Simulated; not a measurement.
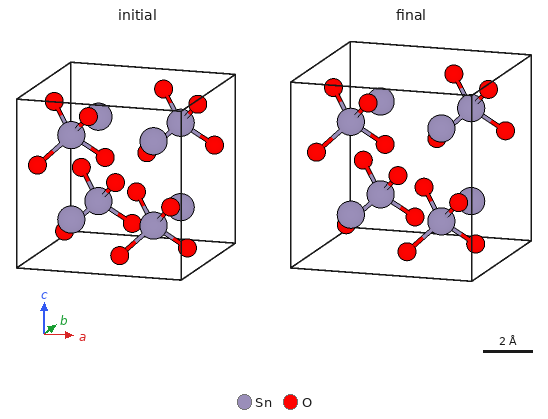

The structure of a crystal of SnO2 (a generated structure, set up in F-43m) (coarse preliminary run) before (left) and after (right) a relaxation, at one scale.

A ball-and-stick model of the conventional cell (4 times the calculation's cell), seen slightly off an axis. Lengths and directions refer to the drawn axes.

Method: DFT PBE, scalar-relativistic, plane waves, PAW.

Input
```yaml
crystal:
  lattice:
    - [0.0, 3.57440823, 3.57440823]
    - [3.57440823, 0.0, 3.57440823]
    - [3.57440823, 3.57440823, 0.0]
  atoms:
    - { symbol: Sn, position: [0.75, 0.75, 0.75] }
    - { symbol: Sn, position: [0.25, 0.25, 0.25] }
    - { symbol: O, position: [0.40480079, 0.40480079, 0.40480079] }
    - { symbol: O, position: [0.40480079, 0.40480079, 0.78559764] }
    - { symbol: O, position: [0.40480079, 0.78559764, 0.40480079] }
    - { symbol: O, position: [0.78559764, 0.40480079, 0.40480079] }
basis:
  ecutwfc: 420
kpoints:
  mp_grid: { grid: [4, 4, 4] }
hamiltonian:
  xc: pbe
scf:
  occupations: { method: gaussian, width: 0.1 }
  lower_state_search: "off"
output:
  forces: true
  stress: true
  eigenvalues: true
relax:
  adjacent_minimum: "off"
  f_tol: 0.04
  max_steps: 70
  cell: { stress_tol: 0.4 }
```

Launched with:
```bash
dft run input.yaml --threads 1 --pin off --max-ram 2560MiB --backend cpu --events-out ev --progress --plain --runs-dir out
```

What changed between the two?

The largest moves relative to the cell, 0.17 Å, are those of O3, O4, O5 and O6. O3 goes along [−1 1 −1]. Sn stays in place. The drawn cell changes as follows: a = b = c 7.149 → 7.868 Å (+10.1 %); the volume changes by +33.3 %. Some distances before and after: Sn2–O3 1.917 → 1.944 Å. The space group stays F-43m (No. 216). The energy falls by 448 meV per atom in 6 accepted moves (8 points after the start). The largest force component goes from 2.4 to 0.003 eV/Å. The pressure goes from 25.36 to 0.02 GPa. The SCF was repeated twice at an unchanged geometry on a basis and grid sized afresh for the cell, which shifted the energy by 43.2 meV per atom at most. Cost: 27 s on 1 thread of Arm Neoverse V1 (shared host), peak memory 0.34 GiB.

Limits of the set-up: without a dispersion correction the spacing of layers or molecules that only dispersion holds together is unreliable.
